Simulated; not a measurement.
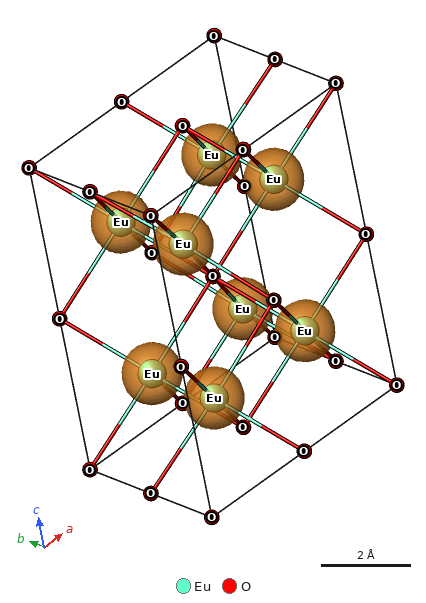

*Eu₈O₇ (cell with a defect). Isosurface of the spin density (up minus down) at +1 e/Å³ (orange), seen slightly off an axis. Sticks mark near contacts.*

Built by placing these elements on a known structure type; Hubbard U of 6 eV on Eu f only; spin-polarised.

Level of theory: DFT PBE+U, scalar-relativistic, plane waves, PAW.

The density is the valence pseudo-density of a PAW calculation; it isn't the true density close to the nuclei.

**Describe the spin distribution.**

The spin density sits on Eu: +6.8 μB (×8) in one cell of 15 atoms, with smaller moments on other sites: O (up to −0.09 μB): parallel moments (a ferromagnetic arrangement) in this solution. The cell of the calculation (15 atoms) carries 57.3 μB of net spin moment.

Run time: the PBE+U relaxation behind this (15 atoms in its input) took 67 s of wall time on 8 threads of Intel Xeon 6975P-C (Granite Rapids), with a peak memory of 2.5 GiB. The host was shared, and the program was a development build.
